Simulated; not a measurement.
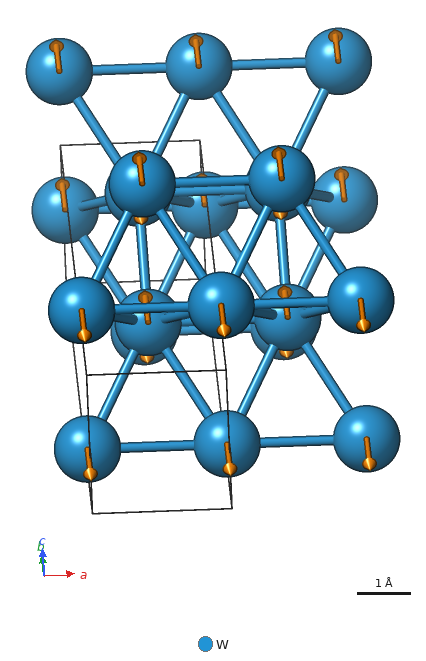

A relaxation of solid W (built on the Ga_15 type) (coarse preliminary run). The starting structure is drawn; orange arrows show the displacements (the part carried along by the change of the cell is left out), 20 times their true length.

A ball-and-stick model of the conventional cell (2 times the calculation's cell), repeated 2 × 1 × 2 with one cell outlined, seen from a free direction. Lengths and directions refer to the drawn axes.

Case: Ga type (C2/c, No. 15).

Computed with DFT PBE, scalar-relativistic, plane waves, PAW. Settings: plane-wave cutoff 420 eV; k-point mesh 6 × 6 × 6; occupations gaussian; smearing width 0.1 eV; no spin polarisation; cell and atoms relaxed; force threshold 0.04 eV/Å; at most 70 steps.

### What happened in the run?

The energy falls by 716 meV per atom in 13 accepted moves (15 points after the start). The largest force component goes from 0.21 to 0.00037 eV/Å. The pressure goes from 15.16 to 0.03 GPa. The SCF was repeated twice at an unchanged geometry on a basis and grid sized afresh for the cell, which shifted the energy by 5.7 meV per atom at most. The largest moves relative to the cell, 0.054 Å, are those of W atoms. Cell: a 2.654 → 2.686 Å (+1.2 %), b 7.727 → 9.059 Å (+17.2 %), c 3.197 → 3.019 Å (−5.6 %), β 92.0° → 116.4°. Volume +0.4 %. Near-neighbour distances that change, for instance: W–W 4.083 → 3.019 Å, W–W 2.801 → 3.319 Å, W–W 3.197 → 3.019 Å, W–W 2.580 → 2.722 Å. Bond angles that change, for instance: W–W–W 96.0° → 67.4°, W–W–W 100.1° → 120.4°, W–W–W 117.5° → 104.3°. The space group (tolerance 0.01 Å) goes from C2/c (No. 15) to Fddd (No. 70).

The PBE cell relaxation behind this (2 atoms in its input) took 32 s on one thread (processor not recorded). The program was a development build.
